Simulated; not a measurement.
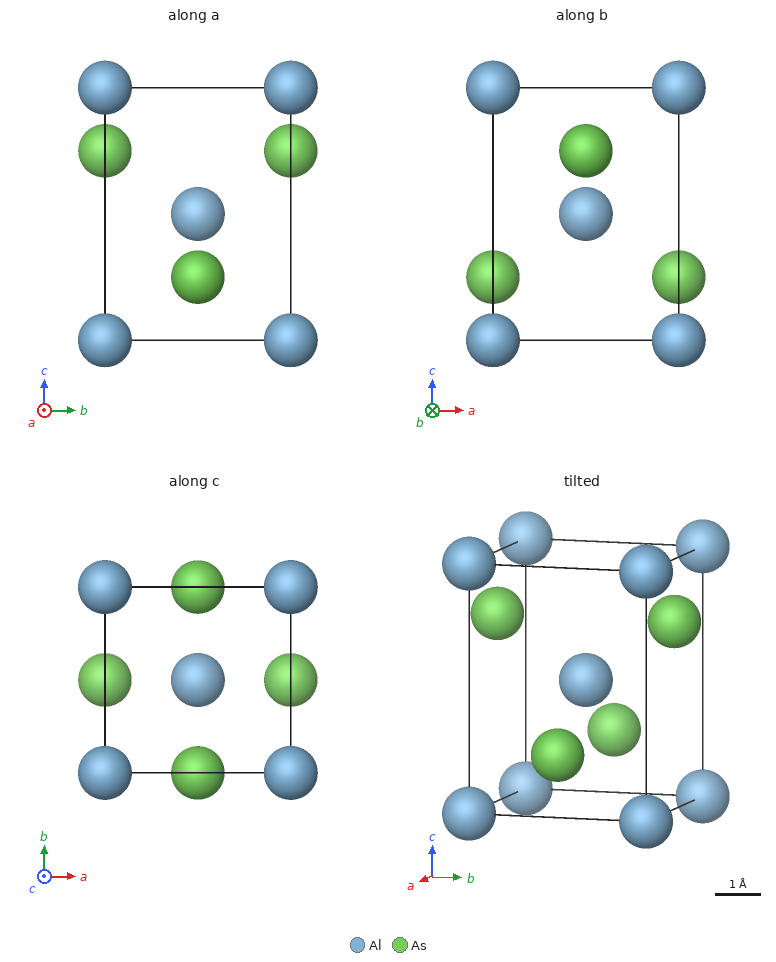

An orthographic spheres-only view of the structure, along the a axis, along the b axis, along the c axis and slightly off an axis. Lines trace the edges of the conventional unit cell.

Lattice parameters: a = 4.177 Å, b = 4.177 Å, c = 5.678 Å, α = 90.00°, β = 90.00°, γ = 90.00°.

> Reconstruct the structure as a table of Wyckoff sites.

Space group I-4m2 (No. 119).
```tsv
atom	site	x	y	z
Al	2a	0.0000	0.0000	0.0000
As	2c	0.5000	0.0000	0.7500
```

The structure was taken from a structure type filled with these elements by a generator (whether the compound takes this form wasn't checked). The cell was then strained or its atoms displaced on purpose. An electronic-structure calculation with the program was run on it.

The PBE single point behind this (2 atoms in its input) needed 2.1 s (wall time) on 4 threads (processor not recorded). The program was a development build.
